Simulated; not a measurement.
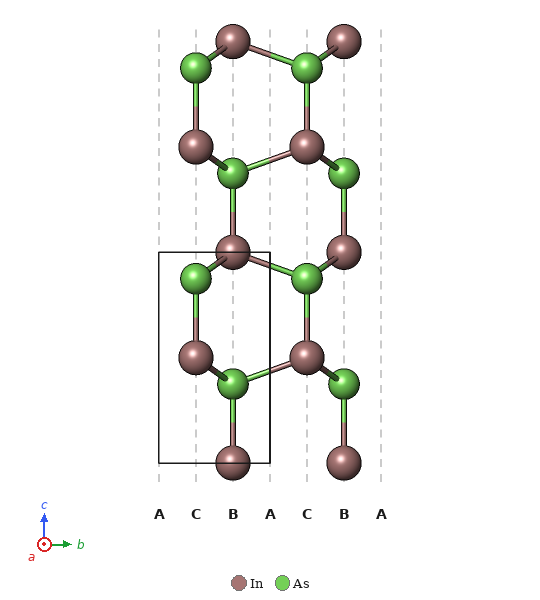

The picture looks along a close-packed row of the hexagonal mesh; c points upwards. The dashed lines mark the three columns A (0, 0), B (1/3, 2/3) and C (2/3, 1/3). The sequence starts with the first layer at or above the cell's origin.

InAs: the geometry relaxed with the program, DFT, r2SCAN+rVV10, plane waves, PAW; the starting structure was generated, so it need not be a known form of this composition.

Q: List the layers of one repeat.

A: In(B) – As(B) – In(C) – As(C) (four layers in 7.05 Å).

Q: How are the As layers alone stacked?

A: As layers alone: BC, the hexagonal close-packed type.

Q: Which positions between or in the As layers do the other atoms fill?

A: In: two tetrahedral sites, counted in one hexagonal cell.

Q: What short polytype symbol fits?

A: Polytype symbol 2H, the symbol of a tetrahedral polytype (number of double layers in the repeat and lattice).

Heights of the layers:

```json
{"layer": "1", "atoms (column)": "In(B)", "height (Å)": "0.00", "to next (Å)": "2.64"}
{"layer": "2", "atoms (column)": "As(B)", "height (Å)": "2.64", "to next (Å)": "0.89"}
{"layer": "3", "atoms (column)": "In(C)", "height (Å)": "3.53", "to next (Å)": "2.64"}
{"layer": "4", "atoms (column)": "As(C)", "height (Å)": "6.17", "to next (Å)": "0.89"}
```

Cost: the r2SCAN+rVV10 relaxation behind this (4 atoms in its input) took 34 s of wall time on 2 threads of AMD EPYC 7R13 (Zen 3), with a peak memory of 0.87 GiB. Launch command: `dft run input.yaml --threads 2 --pin off --max-ram 29491MiB --backend cpu --events-out ev --progress --plain --runs-dir out`. The host was shared with other jobs. The program was a development build.
